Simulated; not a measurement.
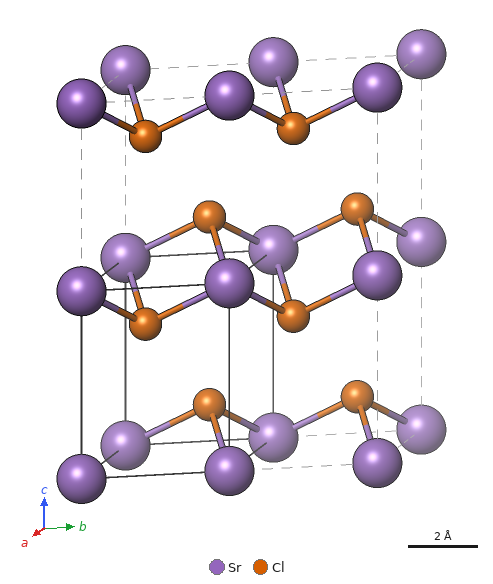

A ball-and-stick rendering, viewed slightly off an axis. 1×2×2 cells are drawn; the solid outline is the conventional unit cell.

SrCl$_{2}$, space group P-3m1 (No. 164), a = 4.41 Å, b = 4.41 Å, c = 5.60 Å, α = 90.00°, β = 90.00°, γ = 120.00°.

Run with G0W0 on PBE, plane waves, PAW and these settings: E_cut = 420 eV, a 6×6×4 k-point grid, no spin polarisation.

### What is the band gap, if any?

An insulator with a GW gap of 7.31 eV on the k-mesh; by the Kohn–Sham levels that the GW step starts from, with a gap of 5.16 eV, direct.

Provenance: a structure type filled with these elements by a generator (whether the compound takes this form wasn't checked). Earlier steps of the study may have refined or changed the cell and positions. It was run through an electronic-structure code as a DFT input.

The run behind this (3 atoms in its input) took 2.1 min of wall time on 2 threads of Arm Neoverse V1, with a peak memory of 0.51 GiB. The host was shared, and the program was a development build.
